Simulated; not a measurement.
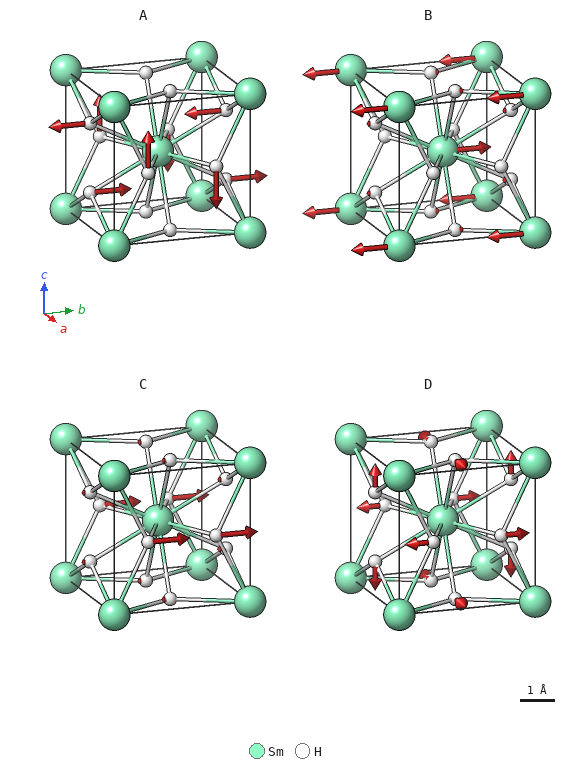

Four optical modes of solid SmH3 (a generated structure) at the zone centre, in no order (one member of each degenerate set). The red arrows give the relative displacements of the atoms. The picture is a ball-and-stick view of the cell of the calculation, seen slightly off an axis.

These are results of DFT PBE, scalar-relativistic, plane waves, PAW; 4f electrons in the core of a trivalent norm-conserving potential, not measurements. Settings: plane-wave cutoff 690 eV; k-point mesh 8 × 8 × 8; occupations gaussian; smearing width 0.01 eV; no spin polarisation.

Frequencies are those without the non-analytic (LO–TO) term.

**Order them from the lowest to the highest frequency (imaginary ones first).**

B (135 cm⁻¹), C (768 cm⁻¹), A (909 cm⁻¹), D (1137 cm⁻¹). B, T₂u: All motion is along b; atoms of one kind move against one another, with no net shift of any sublattice; it stretches short H–Sm bonds (2.37 Å). C, T₁u: The Sm atoms hardly move; all motion is along b. A, T₁g: The Sm atoms stay at rest; atoms of one kind move against one another, with no net shift of their sublattice; it stretches short H–Sm bonds (2.37 Å). D, A₂g: The Sm atoms stay at rest; atoms of one kind move against one another, with no net shift of their sublattice.

Cost: the PBE phonon run behind this took 18 min on one thread of Intel Xeon at 2.7 GHz, with a peak memory of 2 GiB. Command: `dft run input.yaml --threads 1 --pin off --max-ram 2560MiB --backend cpu --events-out ev --progress --plain --runs-dir out`. The host was shared, so the time is rough. The program was a development build.
